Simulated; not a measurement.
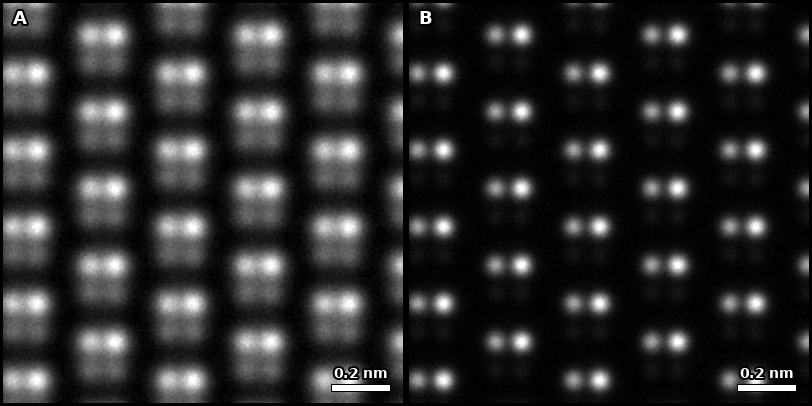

Two simulated images of the same area of AlGa3N4 (P3m1, No. 156) along [201], with a probe of 0.53 Å. One is incoherent Z contrast (Z^1.8 per atom), the other the projected potential of neutral atoms blurred by the probe (iDPC-like, thin sample). Brightness is counted from the darkest point of the image. Shot noise was added. Model: the geometry relaxed with the program, DFT, r2SCAN, plane waves, PAW; the starting structure was generated, so it need not be a known form of this composition.

> Which panel is which, and how can one tell?

B is the Z-contrast image and A the potential image. The columns of 2 N per repeat reach about 7 % of the brightest peak (2 Ga) in B but about 38 % in A, mainly since the potential grows much more slowly with atomic number.
